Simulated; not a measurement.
AlNi: geometry relaxation (part 3 of 3)

Continued. System: AlNi (P6₃/mmc, 4 atoms in the cell). Method: DFT, PBE, PAW with the program's default frozen-core files, scalar-relativistic, no spin polarisation; cutoff 420 eV, 11×11×7 k-mesh, Fermi–Dirac smearing of 0.1 eV. Its volume is 0.72 times that of the source entry. It belongs to a series of runs on one base structure; here: shape and atoms relaxed at 0.72 of the volume.

Geometry of the input (Å; fractional positions):
```
3.2409  0.0000  0.0000
-1.6205  2.8067  0.0000
0.0000  0.0000  4.5037
Ni 0.0000  0.0000  0.0000
Ni 0.0000  0.0000  0.5000
Al 0.3333  0.6667  0.2500
Al 0.6667  0.3333  0.7500
```

### Trajectory as extended XYZ, continued
```
4
Lattice="3.1290 0.0000 0.0000 -1.5645 2.7098 0.0000 0.0000 0.0000 4.8316" Properties=species:S:1:pos:R:3:forces:R:3 step=4 energy=-12752.90338 pressure_GPa=76.09
Ni    0.0000    0.0000    0.0000    0.0000   0.0000   0.0000
Ni    0.0000    0.0000    2.4158    0.0000   0.0000   0.0000
Al    0.0000    1.8065    1.2079    0.0000   0.0000   0.0000
Al    1.5645    0.9033    3.6237    0.0000   0.0000   0.0000
4
Lattice="3.1018 0.0000 0.0000 -1.5509 2.6862 0.0000 0.0000 0.0000 4.9168" Properties=species:S:1:pos:R:3:forces:R:3 step=5 energy=-12752.90680 pressure_GPa=75.17
Ni    0.0000    0.0000    0.0000    0.0000   0.0000   0.0000
Ni    0.0000    0.0000    2.4584    0.0000   0.0000   0.0000
Al    0.0000    1.7908    1.2292    0.0000   0.0000   0.0000
Al    1.5509    0.8954    3.6876    0.0000   0.0000   0.0000
4
Lattice="3.0766 0.0000 0.0000 -1.5383 2.6644 0.0000 0.0000 0.0000 4.9976" Properties=species:S:1:pos:R:3:forces:R:3 step=6 energy=-12752.91035 pressure_GPa=74.31
Ni    0.0000    0.0000    0.0000    0.0000   0.0000   0.0000
Ni    0.0000    0.0000    2.4988    0.0000   0.0000   0.0000
Al    0.0000    1.7763    1.2494    0.0000   0.0000   0.0000
Al    1.5383    0.8881    3.7482    0.0000   0.0000   0.0000
4
Lattice="3.0268 0.0000 0.0000 -1.5134 2.6213 0.0000 0.0000 0.0000 5.1635" Properties=species:S:1:pos:R:3:forces:R:3 step=7 energy=-12752.93271 pressure_GPa=72.43
Ni    0.0000    0.0000    0.0000    0.0000   0.0000   0.0000
Ni    0.0000    0.0000    2.5817    0.0000   0.0000   0.0000
Al    0.0000    1.7475    1.2909    0.0000   0.0000   0.0000
Al    1.5134    0.8738    3.8726    0.0000   0.0000   0.0000
4
Lattice="2.9581 0.0000 0.0000 -1.4791 2.5618 0.0000 0.0000 0.0000 5.4059" Properties=species:S:1:pos:R:3:forces:R:3 step=8 energy=-12753.02210 pressure_GPa=68.50
Ni    0.0000    0.0000    0.0000    0.0000   0.0000   0.0000
Ni    0.0000    0.0000    2.7029    0.0000   0.0000   0.0000
Al    0.0000    1.7079    1.3515    0.0000   0.0000   0.0000
Al    1.4791    0.8539    4.0544    0.0000   0.0000   0.0000
4
Lattice="2.8944 0.0000 0.0000 -1.4472 2.5066 0.0000 0.0000 0.0000 5.6466" Properties=species:S:1:pos:R:3:forces:R:3 step=9 energy=-12753.14073 pressure_GPa=63.22
Ni    0.0000    0.0000    0.0000    0.0000   0.0000   0.0000
Ni    0.0000    0.0000    2.8233    0.0000   0.0000   0.0000
Al    0.0000    1.6711    1.4117    0.0000   0.0000   0.0000
Al    1.4472    0.8355    4.2350    0.0000   0.0000   0.0000
4
Lattice="2.8336 0.0000 0.0000 -1.4168 2.4540 0.0000 0.0000 0.0000 5.8915" Properties=species:S:1:pos:R:3:forces:R:3 step=10 energy=-12753.25183 pressure_GPa=55.59
Ni    0.0000    0.0000    0.0000    0.0000   0.0000   0.0000
Ni    0.0000    0.0000    2.9457    0.0000   0.0000   0.0000
Al    0.0000    1.6360    1.4729    0.0000   0.0000   0.0000
Al    1.4168    0.8180    4.4186    0.0000   0.0000   0.0000
4
Lattice="2.7756 0.0000 0.0000 -1.3878 2.4038 0.0000 0.0000 0.0000 6.1402" Properties=species:S:1:pos:R:3:forces:R:3 step=11 energy=-12753.26930 pressure_GPa=45.31
Ni    0.0000    0.0000    0.0000    0.0000   0.0000   0.0000
Ni    0.0000    0.0000    3.0701    0.0000   0.0000   0.0000
Al    0.0000    1.6025    1.5351    0.0000   0.0000   0.0000
Al    1.3878    0.8013    4.6052    0.0000   0.0000   0.0000
4
Lattice="2.7936 0.0000 0.0000 -1.3968 2.4194 0.0000 0.0000 0.0000 6.0612" Properties=species:S:1:pos:R:3:forces:R:3 step=12 energy=-12753.27917 pressure_GPa=48.88
Ni    0.0000    0.0000    0.0000    0.0000   0.0000   0.0000
Ni    0.0000    0.0000    3.0306    0.0000   0.0000   0.0000
Al    0.0000    1.6129    1.5153    0.0000   0.0000   0.0000
Al    1.3968    0.8065    4.5459    0.0000   0.0000   0.0000
4
Lattice="2.7960 0.0000 0.0000 -1.3980 2.4214 0.0000 0.0000 0.0000 6.0511" Properties=species:S:1:pos:R:3:forces:R:3 step=13 energy=-12753.27931 pressure_GPa=49.32
Ni    0.0000    0.0000    0.0000    0.0000   0.0000   0.0000
Ni    0.0000    0.0000    3.0255    0.0000   0.0000   0.0000
Al    0.0000    1.6143    1.5128    0.0000   0.0000   0.0000
Al    1.3980    0.8071    4.5383    0.0000   0.0000   0.0000
4
Lattice="2.7960 0.0000 0.0000 -1.3980 2.4214 0.0000 0.0000 0.0000 6.0511" Properties=species:S:1:pos:R:3:forces:R:3 step=14 energy=-12753.81269 pressure_GPa=62.13
Ni    0.0000    0.0000    0.0000    0.0000   0.0000   0.0000
Ni    0.0000    0.0000    3.0255    0.0000   0.0000   0.0000
Al    0.0000    1.6143    1.5128    0.0000   0.0000   0.0000
Al    1.3980    0.8071    4.5383    0.0000   0.0000   0.0000
4
Lattice="2.7383 0.0000 0.0000 -1.3692 2.3714 0.0000 0.0000 0.0000 6.3087" Properties=species:S:1:pos:R:3:forces:R:3 step=15 energy=-12754.19855 pressure_GPa=58.22
Ni    0.0000    0.0000    0.0000    0.0000   0.0000   0.0000
Ni    0.0000    0.0000    3.1543    0.0000   0.0000   0.0000
Al    0.0000    1.5810    1.5772    0.0000   0.0000   0.0000
Al    1.3692    0.7905    4.7315    0.0000   0.0000   0.0000
4
Lattice="2.6846 0.0000 0.0000 -1.3423 2.3250 0.0000 0.0000 0.0000 6.5634" Properties=species:S:1:pos:R:3:forces:R:3 step=16 energy=-12754.57523 pressure_GPa=54.22
Ni    0.0000    0.0000    0.0000    0.0000   0.0000   0.0000
Ni    0.0000    0.0000    3.2817    0.0000   0.0000   0.0000
Al    0.0000    1.5500    1.6409    0.0000   0.0000   0.0000
Al    1.3423    0.7750    4.9226    0.0000   0.0000   0.0000
4
Lattice="2.6334 0.0000 0.0000 -1.3167 2.2806 0.0000 0.0000 0.0000 6.8215" Properties=species:S:1:pos:R:3:forces:R:3 step=17 energy=-12754.89520 pressure_GPa=50.30
Ni    0.0000    0.0000    0.0000    0.0000   0.0000   0.0000
Ni    0.0000    0.0000    3.4108    0.0000   0.0000   0.0000
Al    0.0000    1.5204    1.7054    0.0000   0.0000   0.0000
Al    1.3167    0.7602    5.1161    0.0000   0.0000   0.0000
4
Lattice="2.5831 0.0000 0.0000 -1.2916 2.2371 0.0000 0.0000 0.0000 7.0894" Properties=species:S:1:pos:R:3:forces:R:3 step=18 energy=-12755.07692 pressure_GPa=46.70
Ni    0.0000    0.0000    0.0000    0.0000   0.0000   0.0000
Ni    0.0000    0.0000    3.5447    0.0000   0.0000   0.0000
Al    0.0000    1.4914    1.7723    0.0000   0.0000   0.0000
Al    1.2916    0.7457    5.3170    0.0000   0.0000   0.0000
4
Lattice="2.5671 0.0000 0.0000 -1.2836 2.2232 0.0000 0.0000 0.0000 7.1780" Properties=species:S:1:pos:R:3:forces:R:3 step=19 energy=-12755.09533 pressure_GPa=45.62
Ni    0.0000    0.0000    0.0000    0.0000   0.0000   0.0000
Ni    0.0000    0.0000    3.5890    0.0000   0.0000   0.0000
Al    0.0000    1.4821    1.7945    0.0000   0.0000   0.0000
Al    1.2836    0.7411    5.3835    0.0000   0.0000   0.0000
4
Lattice="2.5615 0.0000 0.0000 -1.2808 2.2183 0.0000 0.0000 0.0000 7.2096" Properties=species:S:1:pos:R:3:forces:R:3 step=20 energy=-12755.09665 pressure_GPa=45.25
Ni    0.0000    0.0000    0.0000    0.0000   0.0000   0.0000
Ni    0.0000    0.0000    3.6048    0.0000   0.0000   0.0000
Al    0.0000    1.4789    1.8024    0.0000   0.0000   0.0000
Al    1.2808    0.7394    5.4072    0.0000   0.0000   0.0000
4
Lattice="2.5615 0.0000 0.0000 -1.2808 2.2183 0.0000 0.0000 0.0000 7.2096" Properties=species:S:1:pos:R:3:forces:R:3 step=21 energy=-12755.15232 pressure_GPa=47.18
Ni    0.0000    0.0000    0.0000    0.0000   0.0000   0.0000
Ni    0.0000    0.0000    3.6048    0.0000   0.0000   0.0000
Al    0.0000    1.4789    1.8024    0.0000   0.0000   0.0000
Al    1.2808    0.7394    5.4072    0.0000   0.0000   0.0000
4
Lattice="2.5503 0.0000 0.0000 -1.2751 2.2086 0.0000 0.0000 0.0000 7.2732" Properties=species:S:1:pos:R:3:forces:R:3 step=22 energy=-12755.15870 pressure_GPa=46.80
Ni    0.0000    0.0000    0.0000    0.0000   0.0000   0.0000
Ni    0.0000    0.0000    3.6366    0.0000   0.0000   0.0000
Al    0.0000    1.4724    1.8183    0.0000   0.0000   0.0000
Al    1.2751    0.7362    5.4549    0.0000   0.0000   0.0000
4
Lattice="2.5484 0.0000 0.0000 -1.2742 2.2070 0.0000 0.0000 0.0000 7.2838" Properties=species:S:1:pos:R:3:forces:R:3 step=23 energy=-12755.15882 pressure_GPa=46.74
Ni    0.0000    0.0000    0.0000    0.0000   0.0000   0.0000
Ni    0.0000    0.0000    3.6419    0.0000   0.0000   0.0000
Al    0.0000    1.4713    1.8209    0.0000   0.0000   0.0000
Al    1.2742    0.7357    5.4628    0.0000   0.0000   0.0000
4
Lattice="2.5484 0.0000 0.0000 -1.2742 2.2070 0.0000 0.0000 0.0000 7.2838" Properties=species:S:1:pos:R:3:forces:R:3 step=24 energy=-12755.15887 pressure_GPa=46.74
Ni    0.0000    0.0000    0.0000    0.0000   0.0000   0.0000
Ni    0.0000    0.0000    3.6419    0.0000   0.0000   0.0000
Al    0.0000    1.4713    1.8209    0.0000   0.0000   0.0000
Al    1.2742    0.7357    5.4628    0.0000   0.0000   0.0000
```

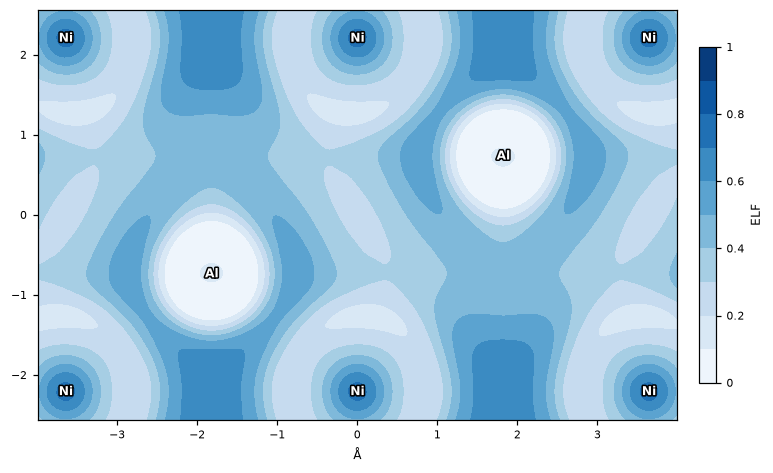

Figure 1. ELF on the (110) plane of the conventional cell. Al–Ni (2.34 Å): the ELF is about 0.40 at the midpoint, which marks nearly free electrons, as in a simple metal. The strong features right at Ni lie inside the PAW spheres (semicore, d or f shells) and say nothing about bonding. In a PAW calculation such maps are meaningful between the atoms, not at the nuclei.

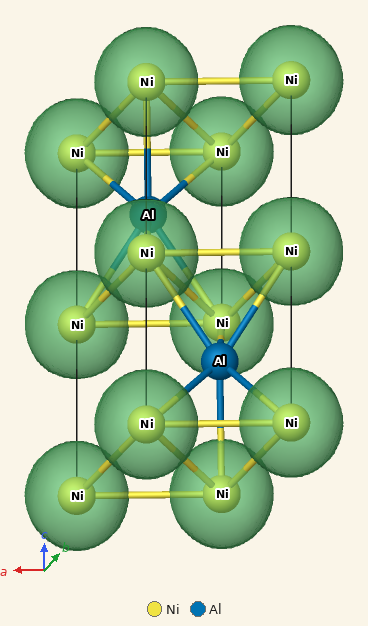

Figure 2. Isosurface of the valence electron density at 0.6 e/Å³ (green), seen at an oblique angle. Sticks mark near contacts. The outline is the cell set on symmetry axes. At this value the density breaks into separate islands; it holds about 75 % of the electrons treated as valence (semicore included). It is pinched off along the Al–Ni (2.34 Å), Al–Al (2.55 Å) and Ni–Ni (2.55 Å) contacts. On the grid the lowest density along these lines, outside the cores, is 0.33 e/Å³ (Al–Ni, 2.34 Å), 0.27 e/Å³ (Al–Al, 2.55 Å) and 0.32 e/Å³ (Ni–Ni, 2.55 Å).

### Key numbers

```csv
quantity,value
outcome,converged
space group (tolerance 0.01 Å),P6₃/mmc (194)
electrons treated,42
free energy,−12755.1589 eV
Fermi energy,16.730 eV
pressure,46.74 GPa
final volume,40.97 Å³
largest force (length of the vector) at the end,under 0.001 eV/Å
final cell,"a = 2.548 Å, b = 2.548 Å, c = 7.284 Å, α = 90.00°, β = 90.00°, γ = 120.00°"
wall time,1.7 min
peak memory,0.4 GiB
```

The run has no spin polarisation, so a magnetic state may lie lower. The cell is under a pressure of 47 GPa at this level, so it is not at its volume of zero pressure.

Hardware used: one thread of AMD EPYC 7R43 (Zen 3). The host was shared with other jobs. The program was a development build.
